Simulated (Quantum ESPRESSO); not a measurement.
# CoSi2 (I4/mmm) in Quantum ESPRESSO: single point with PBEsol

Aim: the single point of CoSi2 with PBEsol.

Program: Quantum ESPRESSO 7.5. These are calculated values, not measurements. Logs are shortened: lines on timing, memory, paths and dates and some standing lists are left out, and cuts for length are marked.

## Step 1: The crystal as given

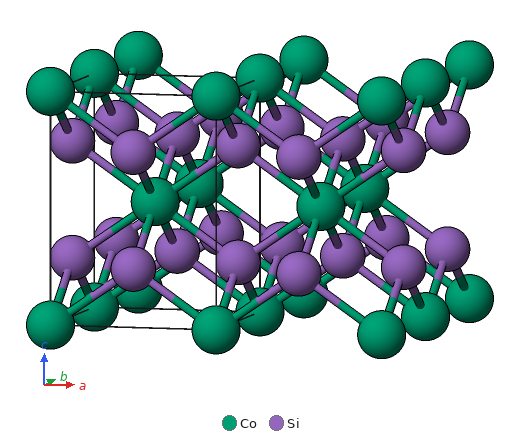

The structure, seen slightly off an axis (cobalt teal, silicon purple).

The cell was built by a generator and needn't be a form met in nature.

## Step 2: Single point, PBEsol

pw.in reads:

```
&CONTROL
  calculation = 'scf'
  prefix = 'pwscf'
  outdir = './tmp'
  pseudo_dir = './pseudo'
  tprnfor = .true.
  tstress = .true.
  disk_io = 'nowf'
/
&SYSTEM
  ibrav = 0
  nat = 3
  ntyp = 2
  ecutwfc = 56
  ecutrho = 448
  nbnd = 19
  occupations = 'smearing'
  smearing = 'mp'
  degauss = 0.00734986
/
&ELECTRONS
  conv_thr = 6d-10
  electron_maxstep = 120
  mixing_beta = 0.5
/
ATOMIC_SPECIES
Co    58.9332 co_pbesol_v1.2.uspp.F.UPF
Si    28.0850 si_pbesol_v1.uspp.F.UPF
CELL_PARAMETERS angstrom
   0.0000000000    2.7034771500    2.6238069000
   2.7034771500    0.0000000000    2.6238069000
   2.7034771500    2.7034771500    0.0000000000
ATOMIC_POSITIONS crystal
Co     0.0000000000    0.0000000000    0.0000000000
Si     0.2500000000    0.2500000000    0.2500000000
Si     0.7500000000    0.7500000000    0.7500000000
K_POINTS automatic
16 16 16 0 0 0
```

Potentials or basis: GBRV 1.5 PBEsol.

Command:

```sh
$ OMP_NUM_THREADS=1 pw.x -in pw.in > pw.out
```

pw.out:

```text
This program is part of the open-source Quantum ESPRESSO suite
     for quantum simulation of materials; please cite
[... 9 lines left out ...]
     --------------------
     sticks:   dense  smooth     PW     G-vecs:    dense   smooth      PW
     Sum        1573     785    249                41333    14663    2549

     Using Slab Decomposition

     bravais-lattice index     =            0
     lattice parameter (alat)  =       7.1193  a.u.
     unit-cell volume          =     258.8236 (a.u.)^3
     number of atoms/cell      =            3
     number of atomic types    =            2
     number of electrons       =        25.00
     number of Kohn-Sham states=           19
     kinetic-energy cutoff     =      56.0000  Ry
     charge density cutoff     =     448.0000  Ry
     scf convergence threshold =      6.0E-10
     mixing beta               =       0.5000
     number of iterations used =            8  plain     mixing
     Exchange-correlation= SLA  PW   PSX  PSC
                           (   1   4  10   8   0   0   0)

     celldm(1)=   7.119316  celldm(2)=   0.000000  celldm(3)=   0.000000
     celldm(4)=   0.000000  celldm(5)=   0.000000  celldm(6)=   0.000000

     crystal axes: (cart. coord. in units of alat)
               a(1) = (   0.000000   0.717601   0.696454 )
               a(2) = (   0.717601   0.000000   0.696454 )
               a(3) = (   0.717601   0.717601   0.000000 )

     reciprocal axes: (cart. coord. in units 2 pi/alat)
               b(1) = ( -0.696766  0.696766  0.717922 )
               b(2) = (  0.696766 -0.696766  0.717922 )
               b(3) = (  0.696766  0.696766 -0.717922 )

     PseudoPot. # 1 for Co read from file:
     co_pbesol_v1.2.uspp.F.UPF
     Pseudo is Ultrasoft + core correction, Zval = 17.0
     Generated by new atomic code, or converted to UPF format
     Using radial grid of  863 points,  6 beta functions with:
                l(1) =   0
                l(2) =   0
                l(3) =   1
                l(4) =   1
                l(5) =   2
                l(6) =   2
     Q(r) pseudized with  8 coefficients,  rinner =    1.200   1.200   1.200
                                                       1.200   1.200

     PseudoPot. # 2 for Si read from file:
     si_pbesol_v1.uspp.F.UPF
     Pseudo is Ultrasoft + core correction, Zval =  4.0
     Generated by new atomic code, or converted to UPF format
     Using radial grid of  899 points,  6 beta functions with:
                l(1) =   0
                l(2) =   0
                l(3) =   1
                l(4) =   1
                l(5) =   2
                l(6) =   2
     Q(r) pseudized with  8 coefficients,  rinner =    0.900   0.900   0.900
                                                       0.900   0.900

     atomic species   valence    mass     pseudopotential
     Co               17.00    58.93320     Co( 1.00)
     Si                4.00    28.08500     Si( 1.00)

     16 Sym. Ops., with inversion, found

   Cartesian axes

     site n.     atom                  positions (alat units)
         1        Co     tau(   1) = (   0.0000000   0.0000000   0.0000000  )
         2        Si     tau(   2) = (   0.3588007   0.3588007   0.3482270  )
         3        Si     tau(   3) = (   1.0764021   1.0764021   1.0446810  )

     number of k points=   349  Methfessel-Paxton smearing, width (Ry)=  0.0073

     Number of k-points >= 100: set verbosity='high' to print them.

     Dense  grid:    41333 G-vectors     FFT dimensions: (  48,  48,  50)

     Smooth grid:    14663 G-vectors     FFT dimensions: (  36,  36,  36)

     Check: negative core charge=   -0.000010

     Initial potential from superposition of free atoms

     starting charge      23.9987, renormalised to      25.0000
     Starting wfcs are   21 randomized atomic wfcs

     Self-consistent Calculation

     iteration #  1     ecut=    56.00 Ry     beta= 0.50
     Davidson diagonalization with overlap
     ethr =  1.00E-02,  avg # of iterations =  4.3

     total energy              =    -307.70957144 Ry
     estimated scf accuracy    <      16.22716084 Ry

     iteration #  2     ecut=    56.00 Ry     beta= 0.50
     Davidson diagonalization with overlap
     ethr =  1.00E-02,  avg # of iterations =  3.0

     total energy              =    -316.79688901 Ry
     estimated scf accuracy    <      33.68860761 Ry

     iteration #  3     ecut=    56.00 Ry     beta= 0.50
     Davidson diagonalization with overlap
     ethr =  1.00E-02,  avg # of iterations =  2.0

     total energy              =    -317.46416882 Ry
     estimated scf accuracy    <       6.96670199 Ry

     iteration #  4     ecut=    56.00 Ry     beta= 0.50
     Davidson diagonalization with overlap
     ethr =  1.00E-02,  avg # of iterations =  1.5

     total energy              =    -317.69770665 Ry
     estimated scf accuracy    <       1.57561708 Ry

     iteration #  5     ecut=    56.00 Ry     beta= 0.50
     Davidson diagonalization with overlap
     ethr =  6.30E-03,  avg # of iterations =  1.0

     total energy              =    -317.28397126 Ry
     estimated scf accuracy    <       1.02036753 Ry

     iteration #  6     ecut=    56.00 Ry     beta= 0.50
     Davidson diagonalization with overlap
     ethr =  4.08E-03,  avg # of iterations =  1.8

     total energy              =    -317.57020122 Ry
     estimated scf accuracy    <       0.67135526 Ry

     iteration #  7     ecut=    56.00 Ry     beta= 0.50
     Davidson diagonalization with overlap
     ethr =  2.69E-03,  avg # of iterations =  1.0

     total energy              =    -317.54050330 Ry
     estimated scf accuracy    <       0.55745442 Ry

     iteration #  8     ecut=    56.00 Ry     beta= 0.50
     Davidson diagonalization with overlap
     ethr =  2.23E-03,  avg # of iterations =  1.0

     total energy              =    -317.51270480 Ry
     estimated scf accuracy    <       0.28336366 Ry

     iteration #  9     ecut=    56.00 Ry     beta= 0.50
     Davidson diagonalization with overlap
     ethr =  1.13E-03,  avg # of iterations =  1.1

     total energy              =    -317.51183310 Ry
     estimated scf accuracy    <       0.04516129 Ry

     iteration # 10     ecut=    56.00 Ry     beta= 0.50
     Davidson diagonalization with overlap
     ethr =  1.81E-04,  avg # of iterations =  1.6

     total energy              =    -317.51746965 Ry
     estimated scf accuracy    <       0.00157485 Ry

     iteration # 11     ecut=    56.00 Ry     beta= 0.50
     Davidson diagonalization with overlap
     ethr =  6.30E-06,  avg # of iterations =  3.2

     total energy              =    -317.51751294 Ry
     estimated scf accuracy    <       0.00174145 Ry

     iteration # 12     ecut=    56.00 Ry     beta= 0.50
     Davidson diagonalization with overlap
     ethr =  6.30E-06,  avg # of iterations =  1.0

     total energy              =    -317.51722593 Ry
     estimated scf accuracy    <       0.00158385 Ry

     iteration # 13     ecut=    56.00 Ry     beta= 0.50
     Davidson diagonalization with overlap
     ethr =  6.30E-06,  avg # of iterations =  1.0

     total energy              =    -317.51734830 Ry
     estimated scf accuracy    <       0.00000941 Ry

     iteration # 14     ecut=    56.00 Ry     beta= 0.50
     Davidson diagonalization with overlap
     ethr =  3.76E-08,  avg # of iterations =  3.4

     total energy              =    -317.51735232 Ry
     estimated scf accuracy    <       0.00000314 Ry

     iteration # 15     ecut=    56.00 Ry     beta= 0.50
     Davidson diagonalization with overlap
     ethr =  1.26E-08,  avg # of iterations =  2.0

     total energy              =    -317.51735280 Ry
     estimated scf accuracy    <       0.00000019 Ry

     iteration # 16     ecut=    56.00 Ry     beta= 0.50
     Davidson diagonalization with overlap
     ethr =  7.51E-10,  avg # of iterations =  3.6

     total energy              =    -317.51735284 Ry
     estimated scf accuracy    <       0.00000002 Ry

     iteration # 17     ecut=    56.00 Ry     beta= 0.50
     Davidson diagonalization with overlap
     ethr =  9.58E-11,  avg # of iterations =  2.4

     total energy              =    -317.51735285 Ry
     estimated scf accuracy    <       0.00000001 Ry

     iteration # 18     ecut=    56.00 Ry     beta= 0.50
     Davidson diagonalization with overlap
     ethr =  5.51E-11,  avg # of iterations =  1.0

     total energy              =    -317.51735285 Ry
     estimated scf accuracy    <          1.1E-09 Ry

     iteration # 19     ecut=    56.00 Ry     beta= 0.50
     Davidson diagonalization with overlap
     ethr =  4.54E-12,  avg # of iterations =  2.3

     End of self-consistent calculation

     Number of k-points >= 100: set verbosity='high' to print the bands.

     the Fermi energy is    12.6963 ev

!    total energy              =    -317.51735285 Ry
     estimated scf accuracy    <          1.2E-10 Ry
     smearing contrib. (-TS)   =       0.00002520 Ry
     internal energy E=F+TS    =    -317.51737805 Ry

     The total energy is F=E-TS. E is the sum of the following terms:
     one-electron contribution =    -237.64218636 Ry
     hartree contribution      =     131.81213467 Ry
     xc contribution           =     -41.18180998 Ry
     ewald contribution        =    -170.50551638 Ry

     convergence has been achieved in  19 iterations

     Forces acting on atoms (cartesian axes, Ry/au):

     atom    1 type  1   force =     0.00000000    0.00000000    0.00000000
     atom    2 type  2   force =     0.00000000    0.00000000    0.00000000
     atom    3 type  2   force =     0.00000000    0.00000000    0.00000000

     Total force =     0.000000     Total SCF correction =     0.000000

     Computing stress (Cartesian axis) and pressure

          total   stress  (Ry/bohr**3)                   (kbar)     P=      -43.44
  -0.00036407  -0.00000000   0.00000000          -53.56       -0.00        0.00
  -0.00000000  -0.00036407   0.00000000           -0.00      -53.56        0.00
   0.00000000   0.00000000  -0.00015780            0.00        0.00      -23.21

=------------------------------------------------------------------------------=
   JOB DONE.
=------------------------------------------------------------------------------=
```

It took 7.1 min on 1 thread of Intel Xeon Platinum 8259CL at 2.50GHz (Skylake/Cascade Lake), shared host; peak memory 0.36 GiB.

Results:

```yaml
Free_energy: -4320.0437 eV
Pressure: -4.3 GPa
Band_gap_on_the_k_mesh: none (metal or under the smearing width)
```

Levels at points of the mesh, in eV from the Fermi level:
```csv
k point,band 11,band 12,band 13,band 14,band 15,band 16
"(0.00, 0.00, 0.00)",0.80,3.21,3.31,3.31,3.60,3.60
"(0.00, 0.00, -0.50)",-1.61,-0.57,-0.37,2.69,3.42,3.44
"(0.00, -0.50, -0.50)",-1.98,-1.88,-1.31,1.70,2.95,8.54
"(-0.50, -0.50, 0.00)",-1.93,-1.86,-1.35,1.49,2.80,8.63
```

Spin polarisation is off, so any magnetic state and its effect on volume and gap are missing.
